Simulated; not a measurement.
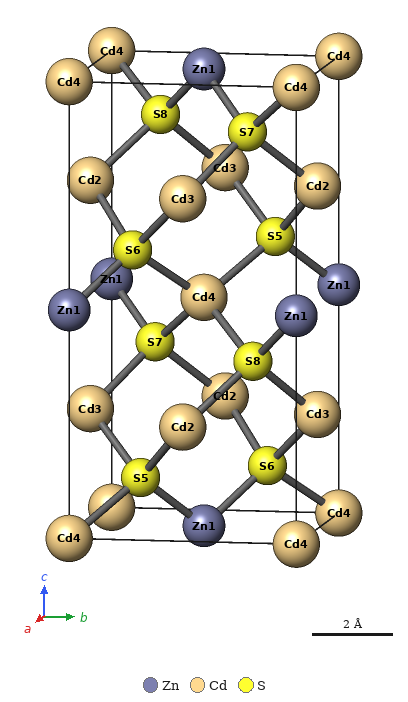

The input geometry (ball-and-stick view of the cell 2 times as large as that of the calculation, set on its symmetry axes, seen slightly off an axis; atoms are numbered from 1 in the order of the input). An atom can appear more than once, as a periodic image. Near neighbours in the periodic cell (some may lie outside the picture): Zn has 4 S at 2.37 Å; Cd has 4 S at 2.56 to 2.57 Å; S has 3 Cd at 2.56 to 2.57 Å and 1 Zn at 2.37 Å.

# Run report: ZnCd3S4, geometry relaxation

The run: geometry relaxation of ZnCd3S4 (I-42m, 8 atoms in the cell). Method and program: DFT PBE, scalar-relativistic, plane waves, PAW, no spin polarisation.

The structure was made by a generator, so it may or may not be a known phase. Figures and captions count atoms from 1; the log counts them from 0 in places.

**Input file**
```yaml
crystal:
  lattice:
    - [-2.902584, 2.902584, 5.7923591]
    - [2.902584, -2.902584, 5.7923591]
    - [2.902584, 2.902584, -5.7923591]
  atoms:
    - { symbol: Zn, position: [0.5, 0.5, 0.0] }
    - { symbol: Cd, position: [0.75, 0.25, 0.5] }
    - { symbol: Cd, position: [0.25, 0.75, 0.5] }
    - { symbol: Cd, position: [0.0, 0.0, 0.0] }
    - { symbol: S, position: [0.383353, 0.853821, 0.0] }
    - { symbol: S, position: [0.853821, 0.383353, 0.0] }
    - { symbol: S, position: [0.616647, 0.616647, 0.470468] }
    - { symbol: S, position: [0.146179, 0.146179, 0.529532] }
basis:
  ecutwfc: 420
kpoints:
  mp_grid: { grid: [8, 8, 8] }
hamiltonian:
  xc: pbe
scf:
  occupations: { method: gaussian, width: 0.02 }
output:
  forces: true
  stress: true
  eigenvalues: true
  write_density: true
  write_potential: true
  elf: true
  volumetric_format: npy
relax:
  adjacent_minimum: "off"
  f_tol: 0.01
  max_steps: 80
  cell: { stress_tol: 0.05 }
```

Run on 4 threads of Intel Xeon @ 2.50GHz (Skylake/Cascade Lake), 32 GiB of memory available, shared host.

Launch command:
```bash
dft run input.yaml --threads 4 --pin off --max-ram 8192MiB --backend cpu --events-out ev --progress --plain --runs-dir out
```

**What the program printed**
```
Engine: dft, x86_64-unknown-linux-gnu
Pseudopotentials: kind: paw
Pseudopotential: Zn, paw, valence charge 12, recommended cutoff 420 eV (normal), Zn.paw
Pseudopotential: Cd, paw, valence charge 20, recommended cutoff 420 eV (normal), Cd.paw
Pseudopotential: S, paw, valence charge 6, recommended cutoff 420 eV (normal), S.paw
Functional definition: PBE
  parameter kappa = 0.804
  parameter beta = 0.06672455060314922
  exchange = pbe_x(kappa = kappa, mu = beta*pi^2/3)
  correlation = pbe_c(beta = beta)
Crystal: 8 atoms, lattice volume = 195.202 Å³
Basis set: ecut = 420 eV, 3811 PW (Γ), exchange–correlation on 96×96×96 points (8 copies of the dense FFT grid, shifted against one another)
Bands: 58, of which v1, the nominal top of the filled ones, is band 48 counted from 1 (47 counted from 0)
Symmetry: 8 space group operations
Space group: I-42m (ITA 121), of the structure as read, at distance tolerance 5.8e-5 Å
k-points: 59 of 512 (time reversal used)
Non-local potential: Zn, projectors of the file, l = 0: 2, l = 1: 2, l = 2: 3, l = 3: 1
Non-local potential: Cd, projectors of the file, l = 0: 3, l = 1: 2, l = 2: 2, l = 3: 1
Non-local potential: S, projectors of the file, l = 0: 2, l = 1: 2, l = 2: 2
PAW form: soft (Blöchl's): semilocal exchange-correlation on the pseudo side does not see the compensation charge
PAW one-centre angular grid: Zn, 590 points (default); XC on 64 Gauss nodes
PAW one-centre angular grid: Cd, 590 points (default); XC on 64 Gauss nodes
PAW one-centre angular grid: S, 110 points (default); XC on 64 Gauss nodes
Initial density: superposition of atomic densities (neutral atoms: chi_scale 0, normalization atom), corrected by the library's trained network
Initial wavefunctions: pseudopotential atomic-orbital guess
Functional: x = pbe(κ = 0.804, μ = 0.2195149727645171), c = pbe(β = 0.06672455060314922)
SCF iter   1: F=—  HF=-31696.166113 eV  |F-HF|=—  |Δ(HF+E_count)|=         —  Δρ=6.07e-4  dr2=1.15e-3  ethr=1.77e-3  ⟨swp⟩=7.0  Hψ=12610  notcnv=0  defer=9
preconditioner: auto → Resta (q_TF=auto, 2.424 Å⁻¹)  ε∞=5.2  [insulator: Δε(μ)=1.196 eV  Ē_g=11.063 eV  σ=0.020 eV  W_gap=1.00  n_scr=44 (ndim 8)  ℏωp=22.6 eV  f_vac=0.116  D(μ)=0.00/eV (n_scr^D=0)  ε∞_Penn≈5.2]
SCF iter   2: F=—  HF=-31696.168749 eV  |F-HF|=—  |Δ(HF+E_count)|=   2.64e-3  Δρ=3.56e-4  dr2=3.22e-4  ethr=1.20e-6  ⟨swp⟩=3.0  Hψ=7473  notcnv=0  defer=145
SCF iter   3: F=—  HF=-31696.168886 eV  |F-HF|=—  |Δ(HF+E_count)|=   1.38e-4  Δρ=1.80e-4  dr2=4.08e-5  ethr=3.35e-7  ⟨swp⟩=2.0  Hψ=5325  notcnv=0  defer=145
SCF iter   4: F=—  HF=-31696.168860 eV  |F-HF|=—  |Δ(HF+E_count)|=   2.66e-5  Δρ=7.89e-5  dr2=1.16e-5  ethr=4.25e-8  ⟨swp⟩=2.0  Hψ=4323  notcnv=0  defer=145
SCF iter   5: F=—  HF=-31696.168865 eV  |F-HF|=—  |Δ(HF+E_count)|=   4.80e-6  Δρ=3.99e-5  dr2=3.84e-6  ethr=1.21e-8  ⟨swp⟩=2.0  Hψ=4171  notcnv=0  defer=145
SCF iter   6: F=—  HF=-31696.168870 eV  |F-HF|=—  |Δ(HF+E_count)|=   5.55e-6  Δρ=1.47e-5  dr2=5.10e-7  ethr=4.00e-9  ⟨swp⟩=2.0  Hψ=5329  notcnv=0  defer=145
SCF iter   7: F=-31696.168871 eV  HF=-31696.168871 eV  |F-HF|=7.23e-8  |Δ(HF+E_count)|=   7.81e-7  Δρ=3.94e-6  dr2=4.20e-8  ethr=1.04e-10  ⟨swp⟩=11.2  Hψ=23265  notcnv=0
SCF 1 converged in 7 iterations: F = -31696.168871 eV  dr2 = 4.20e-8
  greatest PAW one-centre occupation: 1.000 electrons in one spin orbital (limit 2), on the Cd atom at site 2 (counted from 0), in its partial waves of l = 0
relax step   1: F+E_penalty+E_count = -31696.16887108 eV  Δ(F+E_penalty+E_count) = +0.000e0 eV  max|allowed force component| = 6.302e-3 eV/Å  Δτ_max = 0.0000 Å  P = +0.025 GPa  Ω = 195.202 Å³  (7 SCF iters, dr2 threshold 1.00e-7 eV, accepted)
Initial density: handed on by an earlier stage of this run
Initial wavefunctions: pseudopotential atomic-orbital guess (no wavefunctions were taken with the density)
iter 1 solved again at ethr=1.14e-7 eV; its pass at ethr=3.10e-3 eV (dr2=1.10e-4 eV) is discarded
SCF iter   1: F=—  HF=-31696.168896 eV  |F-HF|=—  |Δ(HF+E_count)|=         —  Δρ=4.20e-6  dr2=4.40e-8  ethr=1.14e-7  ⟨swp⟩=3.1  Hψ=22355  notcnv=0
eigensolver tolerance schedule: the retry pair's looser diagonalisation over-reported the residual by 2498.57 of it (diagonalisation noise at 0.10 of the residual, at the tolerance the schedule requests for it); recorded, not acted on — ethr = c·dr2/N_el stays at c = 1.0e-1
preconditioner: auto → Resta (q_TF=auto, 2.424 Å⁻¹)  ε∞=5.2  [insulator: Δε(μ)=1.203 eV  Ē_g=11.058 eV  σ=0.020 eV  W_gap=1.00  n_scr=44 (ndim 8)  ℏωp=22.6 eV  f_vac=0.115  D(μ)=0.00/eV (n_scr^D=0)  ε∞_Penn≈5.2]
SCF iter   2: F=—  HF=-31696.168871 eV  |F-HF|=—  |Δ(HF+E_count)|=   2.51e-5  Δρ=2.48e-6  dr2=2.09e-8  ethr=4.58e-11  ⟨swp⟩=2.1  Hψ=6248  notcnv=0
SCF iter   3: F=—  HF=-31696.168871 eV  |F-HF|=—  |Δ(HF+E_count)|=   3.89e-8  Δρ=2.47e-6  dr2=1.02e-8  ethr=2.18e-11  ⟨swp⟩=2.0  Hψ=5225  notcnv=0
SCF iter   4: F=—  HF=-31696.168871 eV  |F-HF|=—  |Δ(HF+E_count)|=   1.11e-8  Δρ=4.64e-7  dr2=5.29e-10  ethr=1.06e-11  ⟨swp⟩=2.0  Hψ=5344  notcnv=0
SCF iter   5: F=-31696.168871 eV  HF=-31696.168871 eV  |F-HF|=4.73e-11  |Δ(HF+E_count)|=  8.84e-10  Δρ=1.78e-7  dr2=4.28e-11  ethr=1.00e-12  ⟨swp⟩=4.4  Hψ=15929  notcnv=0
SCF 2 converged in 5 iterations: F = -31696.168871 eV  dr2 = 4.28e-11
relax step   2: F+E_penalty+E_count = -31696.16887110 eV  Δ(F+E_penalty+E_count) = -1.931e-8 eV  max|allowed force component| = 6.300e-3 eV/Å  Δτ_max = 0.0000 Å  P = +0.025 GPa  Ω = 195.202 Å³  stress off target by 2.97e-2 GPa  SCF on the basis re-selected at this cell (its energy is not comparable with the rows above)  (5 SCF iters)
```

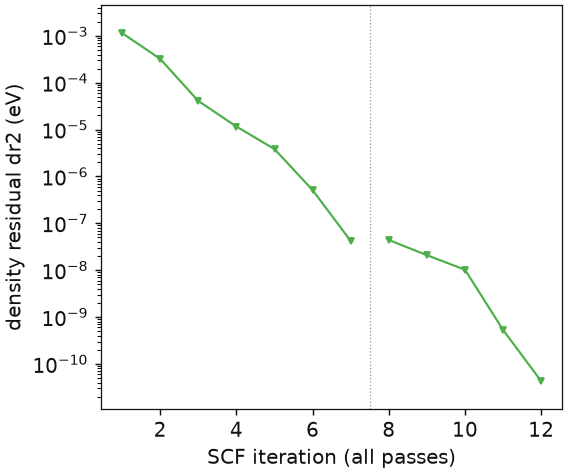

Convergence of the self-consistent field: density residual dr2 against the SCF iteration. The dotted lines part the SCF passes of the relaxation: geometry steps, rejected trials and re-solves on a re-selected basis. The passes take 7 and 5 iterations.

```
basis re-selected at this cell: Δ(F+E_penalty+E_count) = -1.931e-8 eV, ΔP = +0.000 GPa vs the last step (what re-selecting the basis moved, of the pressure what is left beyond the Pulay correction that the steps carried, after the strain that the cell walked since its last selection, with what the two solves' SCF thresholds leave and, on support functions, any second-order correction that the steps lacked; it is no measure of the basis error at this ecutwfc). This SCF's stress stands 2.97e-2 GPa from its target on what of the cell is left free (relax.cell.stress_tol is 5.00e-2 GPa) and its largest allowed force component is 6.30e-3 eV/Å (relax.f_tol is 1.00e-2 eV/Å): within both
SCF converged after 5 iterations
Free energy (F): -31696.168871 eV
Harris-Foulkes:  -31696.168871 eV  (|F-HF|=4.73e-11)
Internal energy: -31696.168871 eV  (E = F + TS)
E sigma→0 (E₀):  -31696.168871 eV
Fermi energy:    6.784175 eV
--- Per-component energies (eV) ---
  E_band       = -1555.368027
  E_kinetic    = 2070.258314
  E_local      = -14311.945462  (includes V_loc(G=0)·N_el)
  E_nonlocal   = 829.740954
  E_hartree    = 6480.394571
  E_xc         = -1054.232957
  E_vxc        = -1064.376330  (∫ρ·V_xc dr)
  E_paw        = -16480.710247  (= ΣΔE_a)
  E_vpaw       = -2039.834161  (= ΣTr[D̂ρ^β])
  E_aug_tail   = -0.000293  (compensation charges beyond the density's cutoff)
  E_ewald      = -9229.673750
  E_smearing   = -0.000000  (= −TS)
  E_closure    = 0.000000  (closes the sum)
  Σ components = -31696.168871   (vs F -31696.168871, Δ=0.00e0)
--- Forces (eV/Å), atoms counted from 1 ---
  atom   1  Zn    -0.00000000    -0.00000000     0.00000000
  atom   2  Cd    -0.00000000    -0.00000000    -0.00000000
  atom   3  Cd    -0.00000000     0.00000000    -0.00000000
  atom   4  Cd    -0.00000000    -0.00000000     0.00000000
  atom   5  S      0.00629976    -0.00629976     0.00271588
  atom   6  S     -0.00629976     0.00629976     0.00271588
  atom   7  S      0.00629976     0.00629976    -0.00271588
  atom   8  S     -0.00629976    -0.00629976    -0.00271588
  max |Σ_I F_I| component: 3.30e-17 eV/Å
--- Stress (GPa, compression-positive) ---
        0.029702      -0.000000       0.000000
       -0.000000       0.029702       0.000000
       -0.000000       0.000000       0.016087
  P = ⅓ Tr σ = 0.0252 GPa (0.252 kbar)
--- Band table (eV; the first three rows and the last of 59) ---
  k-point 0: bands = ["-95.1131", "-95.0728", "-95.0728", "-56.2024", "-56.1756", "-56.1756", "-56.1488", "-56.1488", "-56.1485", "-56.1485", "-56.1367", "-56.1366", "-6.1336", "-5.4576", "-5.4543", "-5.4543", "-1.3781", "-1.3634", "-1.3634", "-1.2087", "-1.1647", "-1.1614", "-1.1614", "-1.1574", "-1.0355", "-1.0186", "-0.9956", "-0.9536", "-0.8109", "-0.7388", "-0.7388", "0.4630", "0.4747", "0.4847", "0.5236", "0.5236", "1.7753", "2.5133", "2.5759", "3.9227", "3.9227", "3.9867", "4.0267", "4.4171", "4.4171", "6.1572", "6.1828", "6.1828", "7.3853", "9.7687", "10.3246", "11.4573", "11.6704", "11.6704", "11.7719", "12.6639", "12.6639", "12.6710"]
  k-point 1: bands = ["-95.1131", "-95.0728", "-95.0728", "-56.2024", "-56.1756", "-56.1756", "-56.1488", "-56.1488", "-56.1486", "-56.1485", "-56.1367", "-56.1366", "-6.0874", "-5.4815", "-5.4729", "-5.4584", "-1.3706", "-1.3565", "-1.3550", "-1.2021", "-1.1882", "-1.1671", "-1.1653", "-1.1469", "-1.0406", "-1.0168", "-0.9967", "-0.9650", "-0.7889", "-0.7648", "-0.7495", "0.4676", "0.4793", "0.4844", "0.4913", "0.5199", "1.8173", "2.4839", "2.5189", "3.7718", "3.8715", "4.0429", "4.3443", "4.5507", "4.5909", "5.4635", "5.9962", "6.1421", "8.0485", "10.0249", "10.6233", "11.1659", "11.3854", "11.7463", "11.9224", "12.5074", "12.7989", "12.8253"]
  k-point 2: bands = ["-95.1131", "-95.0728", "-95.0728", "-56.2024", "-56.1756", "-56.1756", "-56.1488", "-56.1487", "-56.1487", "-56.1485", "-56.1367", "-56.1367", "-5.9657", "-5.5444", "-5.5178", "-5.4703", "-1.3500", "-1.3389", "-1.3150", "-1.2378", "-1.2313", "-1.2086", "-1.1263", "-1.1046", "-1.0401", "-1.0196", "-1.0088", "-0.9748", "-0.8214", "-0.7740", "-0.7510", "0.4275", "0.4703", "0.4863", "0.5051", "0.5146", "1.8211", "2.2187", "2.4367", "3.6612", "4.1414", "4.3749", "4.4205", "4.6690", "5.0296", "5.0309", "5.5244", "6.0111", "8.9708", "10.3288", "10.4642", "10.5626", "11.6064", "12.0216", "12.0589", "12.3608", "13.0448", "13.0875"]
  k-point 58: bands = ["-95.1131", "-95.0728", "-95.0728", "-56.2024", "-56.1756", "-56.1756", "-56.1488", "-56.1488", "-56.1485", "-56.1485", "-56.1367", "-56.1366", "-5.8849", "-5.7150", "-5.4527", "-5.4527", "-1.3240", "-1.2864", "-1.2864", "-1.2334", "-1.1884", "-1.1843", "-1.1843", "-1.1782", "-1.0947", "-1.0522", "-1.0046", "-0.9631", "-0.9300", "-0.8401", "-0.8401", "0.3112", "0.4596", "0.4596", "0.4661", "0.4844", "2.0013", "2.4526", "3.7801", "3.8692", "4.3399", "4.3399", "4.3502", "4.4491", "5.0976", "5.0976", "5.2949", "5.2949", "9.6966", "9.8056", "9.8056", "9.8652", "10.2802", "10.7373", "10.9825", "10.9886", "14.1692", "14.1692"]
--- Relaxed structure (1 steps of the walk, 1 accepted, 1 SCFs on fresh bases) ---
  F+E_penalty+E_count = -31696.16887110 eV   max|allowed force component| = 6.300e-3 eV/Å   (the final SCF, on the basis selected at the relaxed cell)
  cell:  # Å, volume = 195.2024 Å³
    - [-2.902584, 2.902584, 5.7923591]
    - [2.902584, -2.902584, 5.7923591]
    - [2.902584, 2.902584, -5.7923591]
  atoms:
    - { symbol: Zn, position: [0.49999999999999994, 0.49999999999999994, 0.0] }
    - { symbol: Cd, position: [0.75, 0.25, 0.5] }
    - { symbol: Cd, position: [0.25, 0.75, 0.5] }
    - { symbol: Cd, position: [0.0, 0.0, 0.0] }
    - { symbol: S, position: [0.3833529999999999, 0.8538210000000002, 0.0] }
    - { symbol: S, position: [0.8538210000000002, 0.3833529999999999, 0.0] }
    - { symbol: S, position: [0.616647, 0.616647, 0.47046800000000005] }
    - { symbol: S, position: [0.14617900000000003, 0.14617900000000003, 0.529532] }
```

**Trajectory as extended XYZ (Å, eV, eV/Å), 2 frames, from step=1 to step=2**
```
8
Lattice="-2.9026 2.9026 5.7924 2.9026 -2.9026 5.7924 2.9026 2.9026 -5.7924" Properties=species:S:1:pos:R:3:forces:R:3 step=1 energy=-31696.16887 pressure_GPa=0.03
Zn    0.0000    0.0000    5.7924    0.0000   0.0000   0.0000
Cd    0.0000    2.9026    2.8962    0.0000   0.0000   0.0000
Cd    2.9026    0.0000    2.8962    0.0000   0.0000   0.0000
Cd    0.0000    0.0000    0.0000    0.0000   0.0000   0.0000
S     1.3656   -1.3656    7.1662    0.0063  -0.0063   0.0027
S    -1.3656    1.3656    7.1662   -0.0063   0.0063   0.0027
S     1.3656    1.3656    4.4186    0.0063   0.0063  -0.0027
S     1.5370    1.5370   -1.3738   -0.0063  -0.0063  -0.0027
8
Lattice="-2.9026 2.9026 5.7924 2.9026 -2.9026 5.7924 2.9026 2.9026 -5.7924" Properties=species:S:1:pos:R:3:forces:R:3 step=2 energy=-31696.16887 pressure_GPa=0.03
Zn    0.0000    0.0000    5.7924    0.0000   0.0000   0.0000
Cd    0.0000    2.9026    2.8962    0.0000   0.0000   0.0000
Cd    2.9026    0.0000    2.8962    0.0000   0.0000   0.0000
Cd    0.0000    0.0000    0.0000    0.0000   0.0000   0.0000
S     1.3656   -1.3656    7.1662    0.0063  -0.0063   0.0027
S    -1.3656    1.3656    7.1662   -0.0063   0.0063   0.0027
S     1.3656    1.3656    4.4186    0.0063   0.0063  -0.0027
S     1.5370    1.5370   -1.3738   -0.0063  -0.0063  -0.0027
```

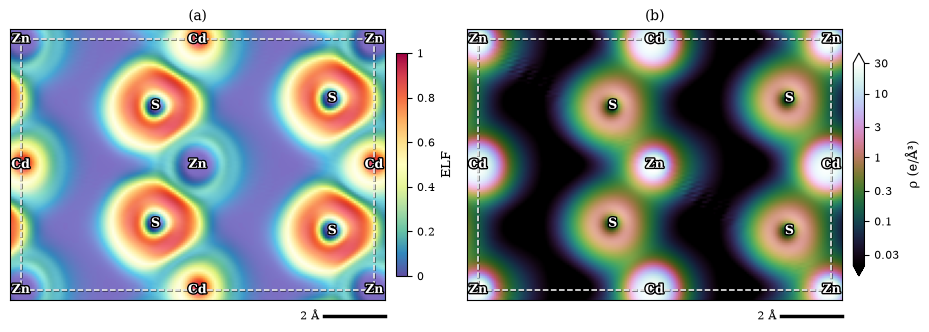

(a) electron localisation function; (b) valence pseudo-density on the (11̄0) plane of the conventional cell. Zn–S (2.37 Å): the density is about 0.48 e/Å³ at the midpoint; the ELF is about 0.55 at the midpoint. Cd–S (2.57 Å): ρ at the midpoint is about 0.39 e/Å³; the ELF is about 0.35 at the midpoint. Away from the nuclei the density in this plane falls to 0.009 e/Å³ at its lowest. The strong features right at Cd lie inside the PAW spheres (semicore, d or f shells) and say nothing about bonding. The fields are those of the smooth PAW valence density.

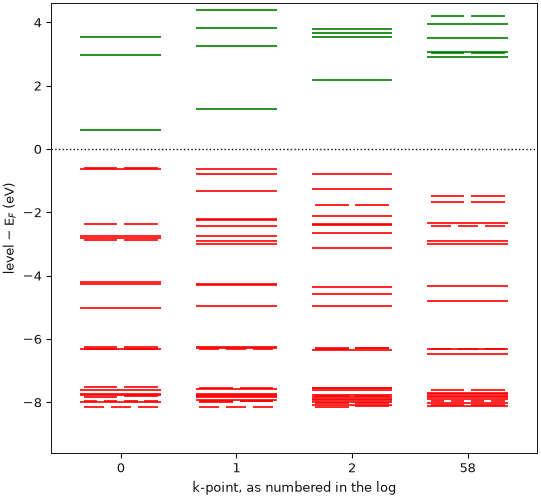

Kohn–Sham levels near the Fermi level (dotted) at the few k-points that the log prints; levels within 0.02 eV of each other stand side by side. Among these points the highest filled and lowest empty levels are 1.20 eV apart, which is the gap on the mesh.

**Summary**

```csv
quantity,value
outcome,converged
space group (tolerance 0.01 Å),I-42m (121)
electrons treated,96
free energy,−31696.1689 eV
Fermi energy,6.784 eV
gap on the k-point mesh,1.20 eV
pressure,0.03 GPa
final volume,195.20 Å³
largest force (length of the vector) at the end,0.009 eV/Å
final cell,"a = 7.099 Å, b = 7.099 Å, c = 7.099 Å, α = 131.73°, β = 131.73°, γ = 70.65°"
wall time,30 s (CPU time 2 min)
peak memory,0.95 GiB
```
